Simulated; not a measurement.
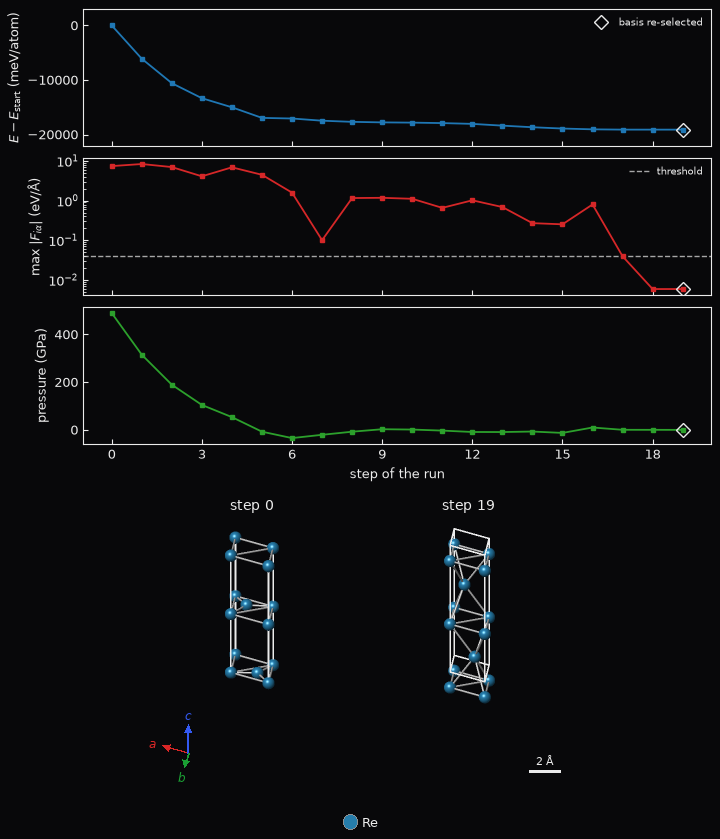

First and last geometry of a relaxation of a crystal of Re (built on the C_186 type) (coarse preliminary run), with the history of the run. Style: ball-and-stick. Shown: the cell of the calculation, from a free direction.

Case: C type (P6_3mc, No. 186).

Theory: DFT PBE, scalar-relativistic, plane waves, PAW. (plane-wave cutoff 420 eV; k-point mesh 6 × 6 × 2; occupations gaussian; smearing width 0.1 eV; no spin polarisation; cell and atoms relaxed; force threshold 0.04 eV/Å; at most 70 steps)

**What do the curves and the structures tell?**

It converged. The largest moves relative to the cell, 1.09 Å, are those of Re atoms. The volume changes by −7.3 %, with a = b 3.004 → 2.781 Å (−7.4 %), c 8.259 → 8.936 Å (+8.2 %). Some distances before and after: Re–Re 4.441 → 2.752 Å, Re–Re 1.735 → 2.751 Å, Re–Re 3.004 → 2.781 Å. New near contacts form: Re–Re (4.44 → 2.75 Å). The space group (tolerance 0.01 Å) goes from P6_3mc (No. 186) to P6_3/mmc (No. 194). Over 18 accepted moves (19 points after the start) the energy falls by 19106 meV per atom. The largest force component goes from 7.4 to 0.0059 eV/Å. Pressure: 489.61 GPa at the start and −0.14 GPa at the end. The SCF was repeated once at an unchanged geometry on a basis and grid sized afresh for the cell, which shifted the energy by 0.5 meV per atom at most.

Limits of the set-up: the k-point mesh may be coarse for a cell with partly filled bands.

Cost: the PBE cell relaxation behind this (4 atoms in its input) took 29 s (wall time) on one thread (processor not recorded). The program was a development build.
